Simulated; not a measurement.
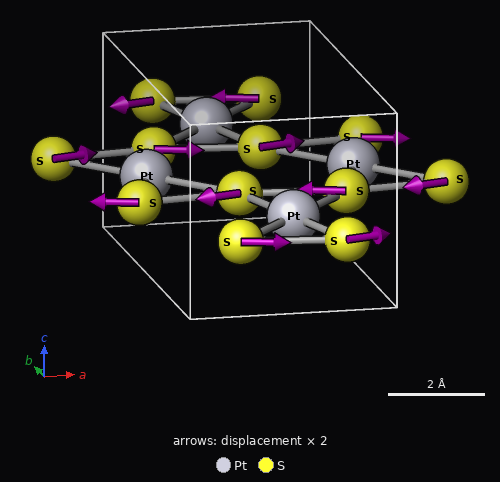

A relaxation of crystalline PtS2 (a generated structure, set up in Pbam) (coarse preliminary run). The starting structure is drawn; purple arrows show the displacements (the part carried along by the change of the cell is left out), magnified 2 times.

A ball-and-stick model of the cell of the calculation, seen slightly off an axis.

These are results of an electronic-structure code, DFT PBE, scalar-relativistic, plane waves, PAW, not measurements. (plane-wave cutoff 420 eV; k-point mesh 4 × 2 × 4; occupations gaussian; smearing width 0.1 eV; no spin polarisation; cell and atoms relaxed; force threshold 0.04 eV/Å; at most 70 steps)

Q: Which element moves most?

A: Sulfur: up to 0.54 Å, against 0.00 Å for platinum.

Q: What happened in the run?

A: The energy falls by 348 meV per atom in 10 accepted moves (12 points after the start). The largest force component goes from 0.49 to 0.00098 eV/Å. The pressure goes from 3.78 to 0.07 GPa. The line search rejected the trial step at point 9 of the run, counted from 0. The SCF was repeated once at an unchanged geometry on a basis and grid sized afresh for the cell, which shifted the energy by 0.5 meV per atom at most. The largest moves relative to the cell, 0.54 Å, are those of S atoms. Pt stays in place. Cell: a 4.449 → 5.006 Å (+12.5 %), b 8.091 → 8.325 Å (+2.9 %), c 4.198 → 2.720 Å (−35.2 %). Volume −25.0 %. Near-neighbour distances that change, for instance: S–S 4.198 → 2.720 Å, Pt–Pt 4.198 → 2.720 Å, S–S 2.246 → 2.503 Å, Pt–S 2.275 → 2.430 Å. Among the angles between lasting bonds that change: Pt–S–Pt 156.8° → 179.6°, Pt–S–S 98.9° → 121.3°, Pt–S–S 137.9° → 120.7°. The space group, which depends on the tolerance, stays Pbam (No. 55). The run took 73 s on 1 thread of Arm Neoverse V2, with other jobs on the host, peak memory 0.41 GiB.

Limits of the set-up: the k-point mesh may be coarse for a cell with partly filled bands; without a dispersion correction the spacing of layers or molecules that only dispersion holds together is unreliable.
